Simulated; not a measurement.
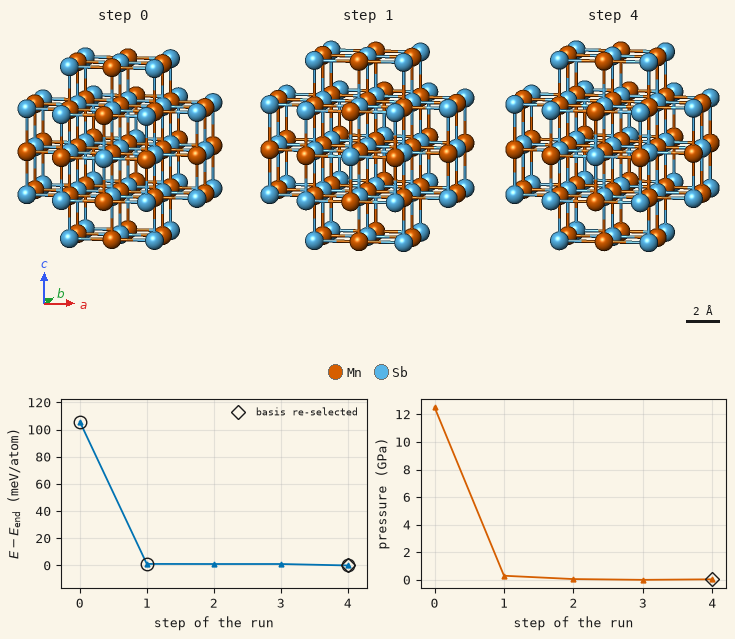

Frames of a relaxation of solid MnSb (a generated structure, set up in Fm-3m), marked on the history of the run. Style: ball-and-stick. Shown: the conventional cell (4 times the calculation's cell), slightly off an axis. Lengths and directions refer to the drawn axes.

Case: cell and atoms relaxed from a first guess.

Method: DFT, PBE, PAW with the program's default frozen-core files, scalar-relativistic.

The input:
```yaml
crystal:
  lattice:
    - [0.0, 2.6522269105, 2.6522269105]
    - [2.6522269105, 0.0, 2.6522269105]
    - [2.6522269105, 2.6522269105, 0.0]
  atoms:
    - { symbol: Mn, position: [0.0, 0.0, 0.0], spin: 4.0 }
    - { symbol: Sb, position: [0.5, 0.5, 0.5] }
magnetization:
  spin_polarized: true
kpoints:
  mp_grid: { grid: [11, 11, 11] }
scf:
  occupations: { method: fermi_dirac, width: 0.03 }
hamiltonian:
  xc: pbe
  pseudopotentials: { kind: paw }
output:
  forces: true
  stress: true
relax:
  f_tol: 0.005
  max_steps: 80
  cell: {}
```

Launched with:
```bash
dft run input.yaml --threads 1 --pin off --max-ram 3072MiB --backend cpu --events-out ev --progress --plain --runs-dir out
```

Describe the path.

The atoms keep their places relative to the cell (all moves are under 0.005 Å). The volume changes by +15.9 %, with a = b = c 5.304 → 5.572 Å (+5.0 %). Near-neighbour distances that change, for instance: Mn1–Sb2 2.652 → 2.786 Å. The space group stays Fm-3m (No. 225). After 3 accepted moves (4 points after the start) the energy has fallen by 106 meV per atom. All forces vanish by symmetry, so only the cell relaxes. The pressure goes from 12.51 to 0.04 GPa. The SCF was repeated once at an unchanged geometry on a basis and grid sized afresh for the cell, which shifted the energy by 1.1 meV per atom at most. Energy changes below include the shifts from bases selected anew. From step 0 to 1: volume +15.3 %, energy −105 meV per atom. From step 1 to 4: volume +0.5 %, energy −1.1 meV per atom.

Cost: the run behind this (2 atoms in its input) took 24 s on one thread of Arm Neoverse V2. The host was shared, and the program was a development build.
